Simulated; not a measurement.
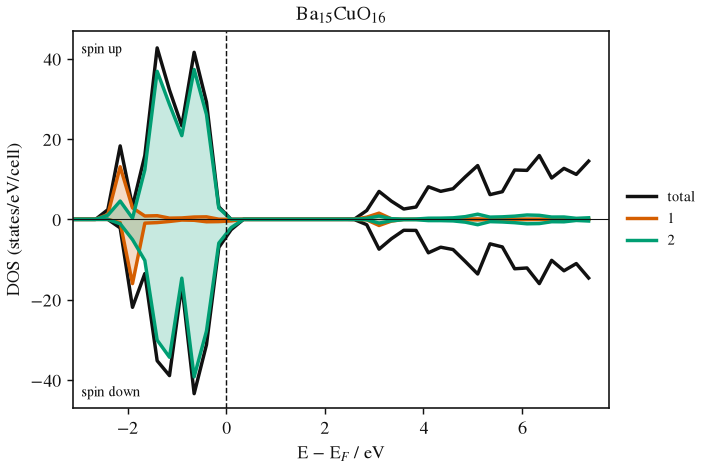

Density of states. Energies are counted from the Fermi level. The partial curves are projected on Löwdin-orthogonalised atomic shells; they sum to less than the total at higher energies, where shells without a projector contribute. Spin-down states are drawn negative.

System: Ba$_{15}$CuO$_{16}$ (defect cell), 32 atoms in the cell.

DFT with r2SCAN, PAW plane waves, Ueff = 3.59 eV on Cu d, spin-polarised, 3×3×3 k mesh.

Q: Assign each number in the legend. The candidates: Cu, O.

A: 1 is Cu; 2 is O.

Q: Metal or insulator, and how many states lie at the Fermi level?

A: It is a metal. The density of states at the Fermi level isn't well fixed here: it changes fast, and within 0.3 eV it runs from 0.51 to 40 per eV and cell.

The atoms aren't at rest in this cell (largest force 0.5 eV/Å), so the relaxed material can differ. Some starting moments didn't survive the run.

The run behind this (32 atoms in its input) took 78 s of wall time on 4 threads (processor not recorded). The program was a development build.
